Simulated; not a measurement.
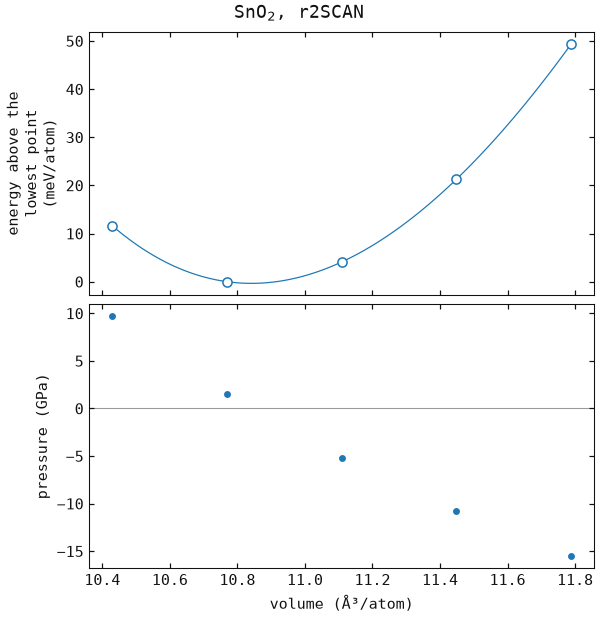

The picture above shows the energy above the lowest point and pressure against volume for SnO₂, space group Fm-3m (No. 225) (one of a set of cubic test structures, which need not be the stable phase).

Computed with a development build: equation of state of a cubic crystal from periodic Kohn-Sham density functional theory without spin, third-order Birch-Murnaghan fit to the free energies; pressure of the converged LAPW basis. Level: r2SCAN.

```csv
setting,value
structure type,fluorite
atoms in cell,3
space group number,225
lattice centring,face-centred primitive
k mesh,12×12×12
occupation method,Fermi–Dirac
occupation width,0.1 eV
datasets,all-electron LAPW
density tolerance,1e-09 eV
bands,29
nucleus,point
search for lower states,default
```

Give the fitted equation-of-state parameters.

Answer. A third-order Birch–Murnaghan fit gives V0 = 10.84 Å³/atom, B0 = 227 GPa and B′ = 4.8.

Read off the course of the pressure.

Answer. It falls from 9.7 GPa at volume 10.43 Å³/atom to −15.5 GPa at 11.79 Å³/atom, and changes sign near 10.85 Å³/atom.

Keep in mind: cubic model structure, not the ambient form.
